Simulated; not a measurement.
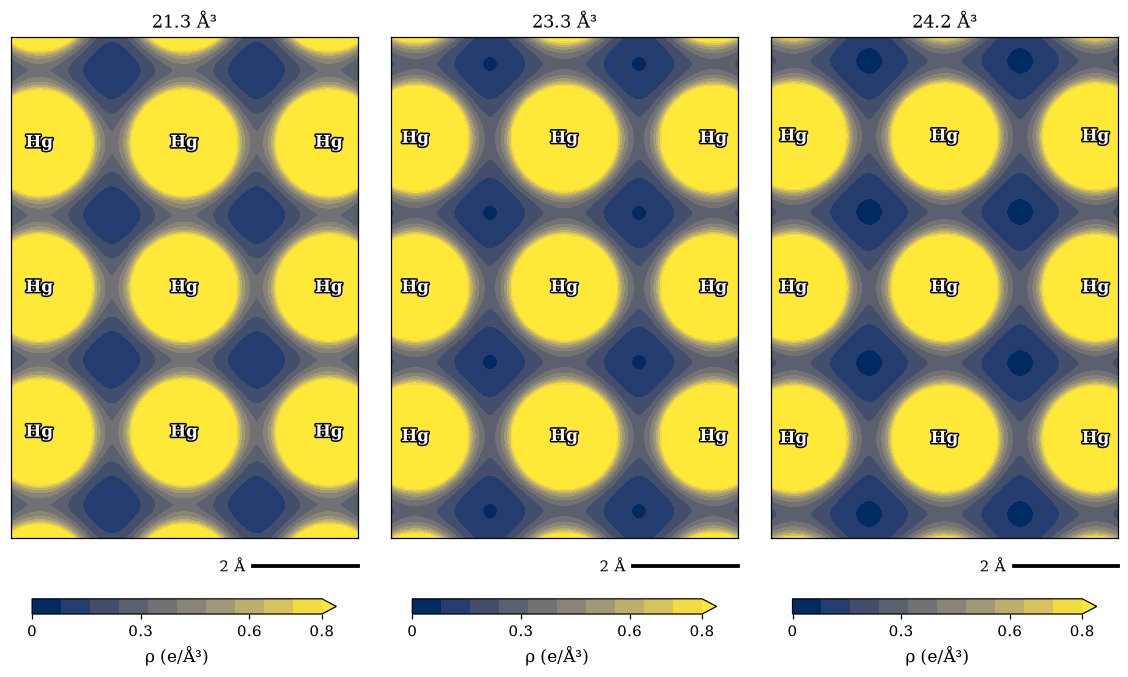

Hg. The valence electron density of cells scaled evenly to different volumes (given per atom above each panel), on the (100) plane of each (indices in the axes of the cell below), at one length scale and on one colour scale.

A generated structure, not necessarily the stable one.

The calculation used DFT, LDA (PW92), plane waves (420 eV) with PAW, scalar-relativistic.

In a PAW calculation such maps are meaningful between the atoms, not at the nuclei.

The largest cell:

```yaml
crystal:
  lattice:
    - [2.96953, 0.00000, 0.00000]
    - [0.00000, 2.96953, 0.00000]
    - [0.00000, 0.00000, 2.96953]
  atoms:
    - { symbol: Hg, position: [0.00000, 0.00000, 0.00000] }
```

| volume (Å³/atom) | Hg–Hg contact in the plane (Å) | ρ at its midpoint (e/Å³) | pressure (GPa) | 
| --- | --- | --- | --- |
| 21.34 | 2.774 | 0.340 | 10.3 | 
| 23.28 | 2.855 | 0.293 | 2.4 | 
| 24.25 | 2.894 | 0.272 | −0.1 | 
| 25.22 | 2.932 | ? | ? | 
| 26.19 | 2.970 | 0.235 | −3.2 | 

Question: What values belong in the row with question marks?

Answer: Over the known rows ln ρ falls by 1.88 per Å of Hg–Hg distance (a least-squares line), which gives 0.253 e/Å³ at 2.932 Å; the calculation gives 0.252 e/Å³. For the pressure, a straight line in volume between the neighbouring rows gives −1.6 GPa; the calculation gives −1.9.

Time and hardware: 5 timed runs behind this took 2.4 to 2.7 s of wall time each (median 2.5 s), on 2 threads (processor not recorded). The program was a development build.
